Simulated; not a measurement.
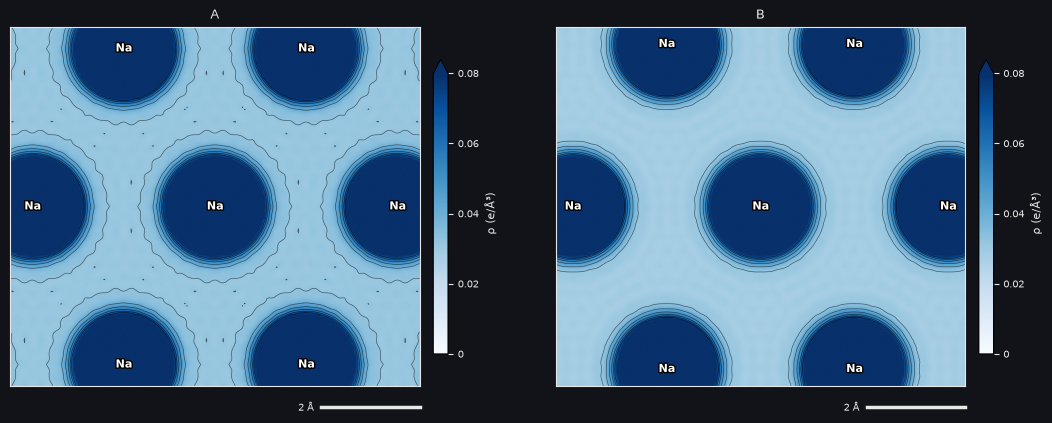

Na. The valence electron density of two cells that differ in size, on the (111) plane of each (indices in the axes of the calculation cell), at one length scale and on one colour scale; one has 36.3 and the other 39.5 Å³ an atom.

All numbers below come from an electronic-structure code, DFT, RPBE, plane waves (420 eV) with PAW, scalar-relativistic.

Which panel shows the smaller cell, and what does the compression change?

Answer. Panel A is the smaller cell, by 8 % in volume. From the larger cell to the smaller, the shortest Na–Na contact goes from 3.82 to 3.72 Å, and the density at its midpoint from 0.03 to 0.03 e/Å³; the pressure goes from 0.0 to 0.7 GPa.

Timing: two timed runs behind this (RPBE equation of state) took 1.3 s of wall time each, on 2 threads (processor not recorded). The program was a development build.
